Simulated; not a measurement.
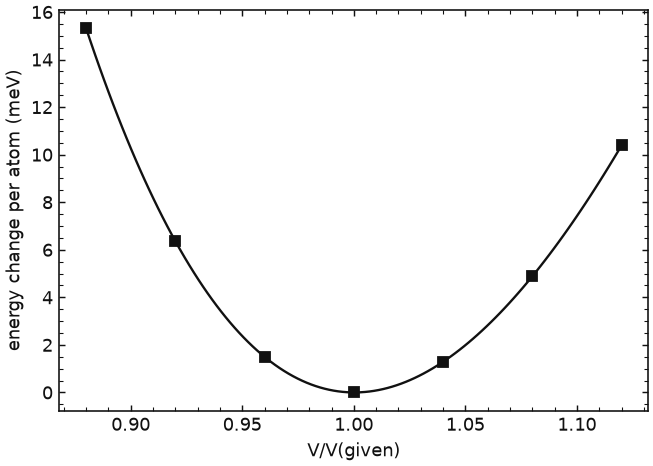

The figure shows the energy change per atom against V/V(given).

Computed with an electronic-structure code: plane-wave DFT, scalar-relativistic PAW made under PBE with cores redone for the functional, no dispersion; the given relaxed cell is scaled uniformly, energy at zero smearing counts from the unscaled cell, pressure at the given Fermi-Dirac smearing is positive in compression. Level: RPBE, no spin polarisation.

For which of these solids was it computed?
A. Na, Im-3m (No. 229), 39.4 Å³/atom
B. Be, Im-3m (No. 229), 8.0 Å³/atom
C. W, Im-3m (No. 229), 16.3 Å³/atom

A, Na: energy change per atom from 0.00 meV to 15.32 meV, V0 39.4 Å³/atom, B0 7.05 GPa. The others give: W, energy change per atom from 0 meV to 264 meV, V0 16.33 Å³/atom, B0 293 GPa; Be, energy change per atom from 0.00 meV to 49.91 meV, V0 8.018 Å³/atom, B0 119 GPa.

Time and hardware: 21 timed runs behind this (RPBE equation of state) took 0.58 to 1.5 s of wall time each (median 0.65 s), on 2 to 4 threads (processor not recorded). The program was a development build.
